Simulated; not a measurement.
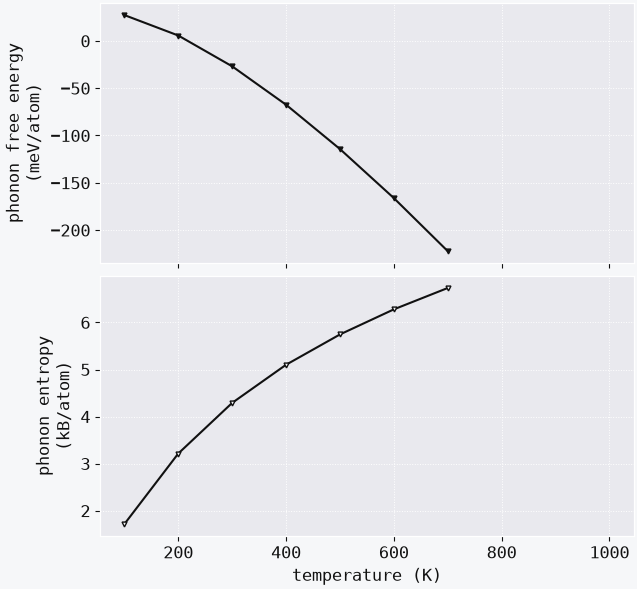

Plotted: phonon free energy and phonon entropy against temperature for YS, space group F-43m (No. 216) (cell built by us, not taken from a database).

Cell as given: a = 4.275 Å, b = 4.275 Å, c = 4.275 Å, α = 60.00°, β = 60.00°, γ = 60.00°; 2 atoms.

Calculation: plane-wave density functional theory, PAW datasets, Gaussian smearing 0.15 eV: harmonic lattice thermodynamics at fixed volume from displacements in the supercell given; kB is Boltzmann's constant. Level: PBEsol, no spin polarisation.

| setting | value |
| --- | --- |
| PAW set | soft_2 |
| wave cutoff | 420 eV |
| k mesh of unit cell | 10×10×10 |
| supercell | (2, 2, 2) |

The points at temperature 800 K, 900 K and 1000 K are left out of the plot. What values does the calculation give there?

```csv
temperature (K),phonon free energy (meV/atom),phonon entropy (kB/atom)
800,-282,7.127
900,-345,7.477
1000,-411,7.790
```

Keep in mind: a metal or a gap under 0.1 eV, low and unstable modes depend on mesh and smearing.

The PBEsol phonon run behind this took 55 s on 4 threads of Arm Neoverse V1, with a peak memory of 1.6 GiB. Launch command: `dft run input.yaml --threads 4 --pin off --max-ram 8192MiB --backend cpu --events-out ev --progress --plain --runs-dir out`. The host was shared, so the time is rough. The program was a development build.
